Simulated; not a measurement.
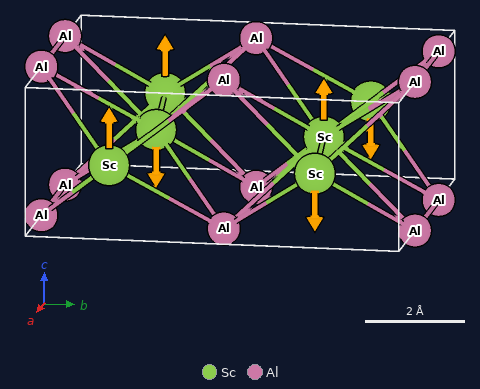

One vibrational mode of crystalline ScAl (a generated structure) at the zone centre. Displacements are drawn as orange arrows; their common scale and sign are arbitrary. The picture is a ball-and-stick view of the conventional cell (2 times the calculation's cell), seen slightly off an axis. Lengths and directions refer to the drawn axes.

All numbers below come from DFT PBE, scalar-relativistic, plane waves, PAW.

Input file:
```yaml
crystal:
  lattice:
    - [3.2582779309, -3.867708473, 0.0]
    - [3.2582779309, 3.867708473, 0.0]
    - [0.0, 0.0, 3.1126864197]
  atoms:
    - { symbol: Sc, position: [0.2245918933, 0.7754081067, 0.5] }
    - { symbol: Sc, position: [0.7754081067, 0.2245918933, 0.5] }
    - { symbol: Al, position: [0.7115825276, 0.7115825276, 0.0] }
    - { symbol: Al, position: [0.2884174724, 0.2884174724, 0.0] }
basis:
  ecutwfc: 420
kpoints:
  mp_grid: { grid: [10, 10, 14] }
hamiltonian:
  xc: pbe
scf:
  occupations: { method: fermi_dirac, width: 0.15 }
output:
  eigenvalues: true
phonons:
  method: dfpt
  eigenvectors: true
  qmesh: [2, 2, 2]
  temperatures: { t_max: 1000, t_step: 100 }
  qpath:
    path:
      - [[0.0, 0.0, 0.0], [-0.5, 0.5, 0.0], [-0.42742254, 0.57257746, 0.0]]
      - [[0.42742254, 0.42742254, 0.0], [0.0, 0.0, 0.0], [0.0, 0.0, 0.5], [0.42742254, 0.42742254, 0.5]]
      - [[-0.42742254, 0.57257746, 0.5], [-0.5, 0.5, 0.5], [-0.5, 0.5, 0.0]]
      - [[0.0, 0.0, 0.0], [0.0, 0.5, 0.0], [0.0, 0.5, 0.5], [0.0, 0.0, 0.5], [-0.5, 0.5, 0.5]]
    npoints: 8
```

Launched with:
```bash
dft run input.yaml --threads 1 --pin off --max-ram 2560MiB --backend cpu --events-out ev --progress --plain --runs-dir out
```

The frequencies depend somewhat on the k-mesh and the smearing.

What mode is this, and where does it lie in the spectrum?

This is the B₃g mode at 133 cm⁻¹, optical level 3 of 9, counted from below, Raman-active by symmetry. The Al atoms stay at rest; all motion is along c; atoms of one kind move against one another, with no net shift of their sublattice.

Cost: the PBE phonon run behind this took 25 min of wall time on one thread of AMD EPYC 7R43 (Zen 3), with a peak memory of 1.6 GiB. The host was shared, and the program was a development build.
